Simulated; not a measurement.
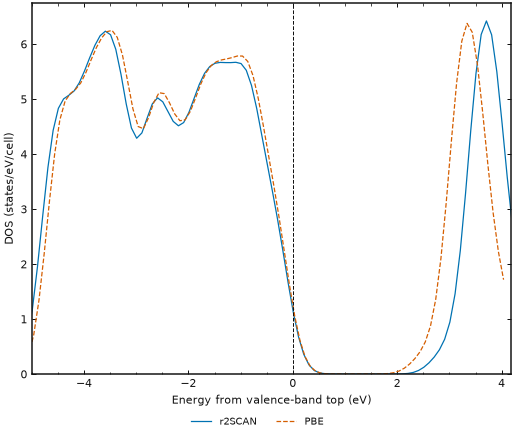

Total densities of states of ZrTiO$_{4}$, space group I-4m2, 6 atoms in the primitive cell, relaxed with r2SCAN (a = 3.895 Å, c = 10.171 Å (tetragonal axes)), by two methods on the same cell. The DOS curves are built from the levels of the k mesh with Gaussians 0.55 eV wide, which also blur the band edges; ripples of that width can come from the mesh. Each is counted from its own valence-band top.

**How do the methods compare?**

r2SCAN gives a gap of 2.62 eV and PBE gives a gap of 2.26 eV.

Settings. r2SCAN: built-in PAW set, no spin polarisation, no spin-orbit coupling, 10×10×10 k mesh, 500 eV cutoff, fixed occupations. PBE: built-in PAW set, no spin polarisation, no spin-orbit coupling, 10×10×10 k mesh, 420 eV cutoff, Fermi-Dirac smearing of 0.02 eV.

Gaps are the smallest over all k points computed. The cell is at 0 GPa in r2SCAN and 4 GPa in PBE. LDA, GGA and most meta-GGA functionals understate gaps. The cell was built by a generator and needn't be a form met in nature. r2SCAN: the PAW data sets were made with another functional.

Wall-clock times with 6 atoms in the input: PBE band structure, 8.2 s; r2SCAN single point, 15 s. They ran on 4 threads of Arm Neoverse V2. The times give a sense of scale, and aren't a controlled comparison. The hosts were shared with other jobs. The program was a development build.
